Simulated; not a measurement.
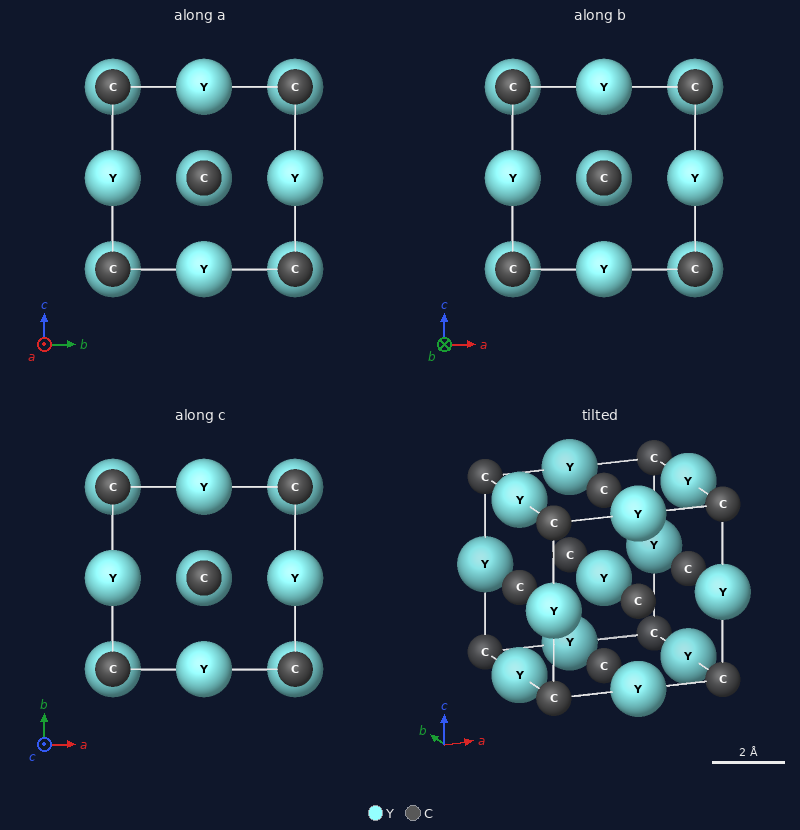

We look at a spheres-only model of the crystal along the a axis, along the b axis, along the c axis and slightly off an axis. The parallelepiped is the conventional unit cell.

Lattice parameters: a = 5.0757 Å, b = 5.0757 Å, c = 5.0757 Å, α = 90.000°, β = 90.000°, γ = 90.000°.

Question: Give the structure in the form of a CIF in P1 with every atom of the cell.

Answer:
```cif
data_structure
_symmetry_space_group_name_H-M 'P 1'
_symmetry_Int_Tables_number 1
_cell_length_a 5.0757
_cell_length_b 5.0757
_cell_length_c 5.0757
_cell_angle_alpha 90.000
_cell_angle_beta 90.000
_cell_angle_gamma 90.000
_cell_volume 130.77
loop_
_atom_site_label
_atom_site_type_symbol
_atom_site_fract_x
_atom_site_fract_y
_atom_site_fract_z
_atom_site_occupancy
Y1 Y 0.5000 0.0000 0.0000 1
C1 C 0.0000 0.0000 0.0000 1
Y2 Y 0.5000 0.5000 0.5000 1
C2 C 0.0000 0.5000 0.5000 1
Y3 Y 0.0000 0.0000 0.5000 1
C3 C 0.5000 0.0000 0.5000 1
Y4 Y 0.0000 0.5000 0.0000 1
C4 C 0.5000 0.5000 0.0000 1
```

The structure was taken from a structure type filled with these elements by a generator (whether the compound takes this form wasn't checked). The cell was then set to another volume. It was the input of a calculation with the program.

Cost: the PBE single point behind this (2 atoms in its input) took 0.72 s on 2 threads of Arm Neoverse V2, with a peak memory of 0.3 GiB. The command was `dft run input.yaml --threads 2 --pin off --max-ram 2662MiB --backend cpu --events-out ev --progress --plain --runs-dir out`. The host was shared, and the program was a development build.
